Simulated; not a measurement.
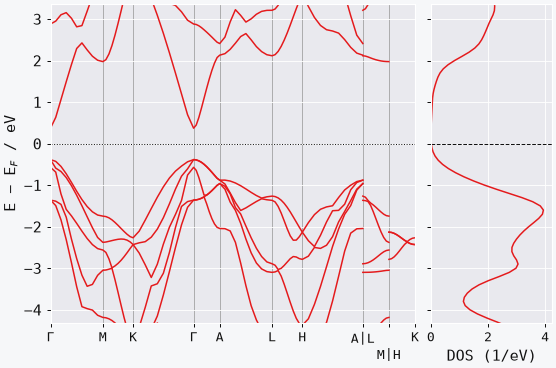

Band structure and density of states of CaZn2N2, space group P-3m1, 5 atoms in the cell, relaxed with r2SCAN (a = 3.440 Å, c = 5.978 Å (hexagonal axes)). Level of theory: PBE, built-in PAW set, no spin polarisation, no spin-orbit coupling, 12×12×4 k mesh, 420 eV cutoff. Energies are counted from the Fermi level. The DOS curve is built from the levels of the k mesh with Gaussians 0.55 eV wide, which also blur the band edges; ripples of that width can come from the mesh.

The bands leave a gap. The gap along this path is 0.76 eV and direct: both edges lie at Γ. Two bands meet at the valence-band top at Γ: it is doubly degenerate (spin aside). The next level lies only 0.19 eV lower. The direct gaps are 3.01 eV at A, 3.72 eV at M and 0.76 eV at Γ. Within the window shown, the tallest peak of the filled states lies 1.2 eV under the valence-band top, at about 3.9 states per eV and cell.

LDA, GGA and most meta-GGA functionals understate gaps. The cell is at 4 GPa in this functional. The cell was built by a generator and needn't be a form met in nature.

Timing: the PBE band structure behind this (5 atoms in its input) needed 3.3 s of wall time on 4 threads of Intel Xeon Platinum 8375C (Ice Lake). The command was `dft run input.yaml --threads 4 --pin off --max-ram 7372MiB --backend cpu --events-out ev --progress --plain --runs-dir out`. The host was shared with other jobs. The program was a development build.
